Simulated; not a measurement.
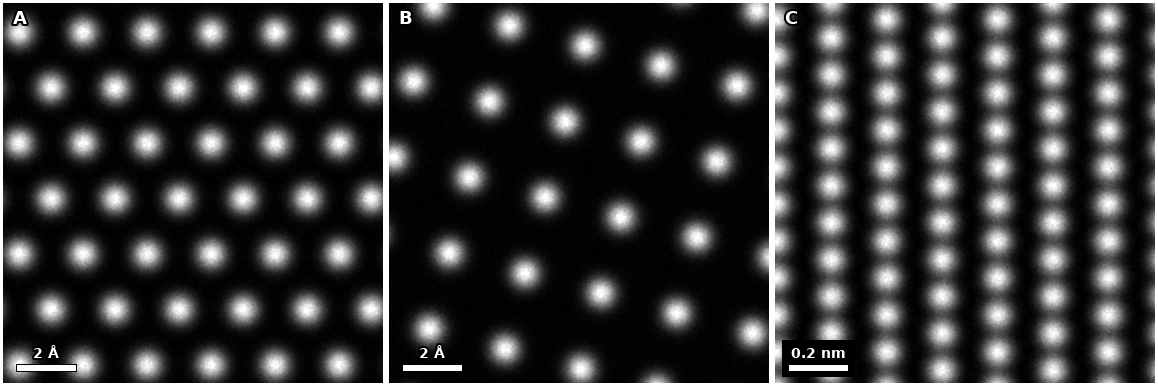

Three views of Al (Pm-3m, No. 221) along different zone axes. The image is simulated as a sum over atoms of Z^1.8, blurred by a 0.78 Å probe (no channelling). Shot noise was added. Structure: the geometry relaxed with DFT, LDA (PW92), plane waves (420 eV) with PAW, scalar-relativistic; the starting structure was generated, so it need not be a known form of this composition.

```cif
data_structure
_symmetry_space_group_name_H-M 'Pm-3m'
_symmetry_Int_Tables_number 221
_cell_length_a 2.6824
_cell_length_b 2.6824
_cell_length_c 2.6824
_cell_angle_alpha 90.000
_cell_angle_beta 90.000
_cell_angle_gamma 90.000
_cell_volume 19.30
loop_
_atom_site_label
_atom_site_type_symbol
_atom_site_symmetry_multiplicity
_atom_site_Wyckoff_symbol
_atom_site_fract_x
_atom_site_fract_y
_atom_site_fract_z
_atom_site_occupancy
Al1 Al 1 a 0.00000 0.00000 0.00000 1
```

Match the panels to the zone axes [001], [111] and [221].

Answer. A is [111]: projected cell 2.19 × 2.19 Å, 120°, plane group p6mm. B is [001]: projected cell 2.68 × 2.68 Å, 90°, plane group p4mm. C is [221]: projected cell 1.26 × 2.00 Å, 108°, plane group c2mm.

The run behind this took 2.1 s on 2 threads of Arm Neoverse V2. The host was shared with other jobs. The program was a development build.
